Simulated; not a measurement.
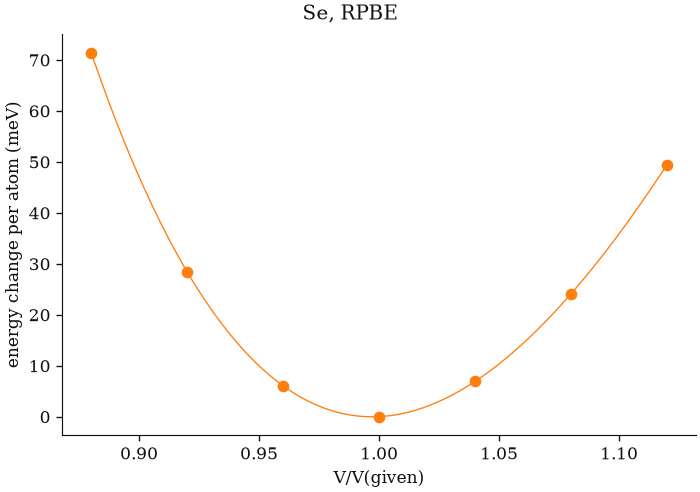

The plot gives the computed energy change per atom against V/V(given) for Se, space group P6/mmm (No. 191).

Structure:
```
CELL_PARAMETERS angstrom
4.70972 0.00000 0.00000
-2.35486 4.07873 0.00000
0.00000 0.00000 3.45603
ATOMIC_POSITIONS crystal
Se 0.00000 0.00000 0.00000
Se 0.33333 0.66667 0.50000
Se 0.66667 0.33333 0.50000
```

How it was computed, with an electronic-structure code: plane-wave DFT, scalar-relativistic PAW made under PBE with cores redone for the functional, no dispersion; the given relaxed cell is scaled uniformly, energy at zero smearing counts from the unscaled cell, pressure at the given Fermi-Dirac smearing is positive in compression. Level: RPBE, no spin polarisation.

- wave cutoff: 420 eV
- smearing width: 0.1 eV
- k mesh: 9×9×10

V(given) is 22.13 Å³/atom.

This calculation gives: equilibrium volume 22.07 Å³/atom and bulk modulus 59.2 GPa.

Now the level changes from RPBE to BLYP, each curve being scaled from that level's own relaxed cell. The second calculation uses k mesh 9×9×9. Predict the effect.

The equilibrium volume rises from 22.07 to 24.52 Å³/atom (+11 %) and the bulk modulus falls from 59.2 to 47.5 GPa (−20 %).

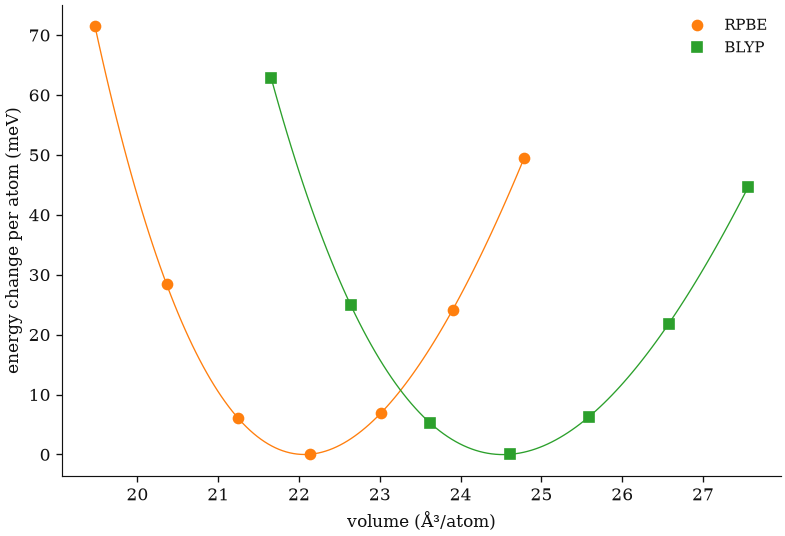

The two results together.

V0 and the bulk modulus come from third-order Birch–Murnaghan fits.

Wall times with 3 atoms in the input: BLYP equation of state (7 runs), 2.9 to 5.2 s each; RPBE equation of state (7 runs), 3.6 to 6.7 s each. They ran on 2 threads (processor not recorded). Each time covers all that its run computed. The program was a development build.
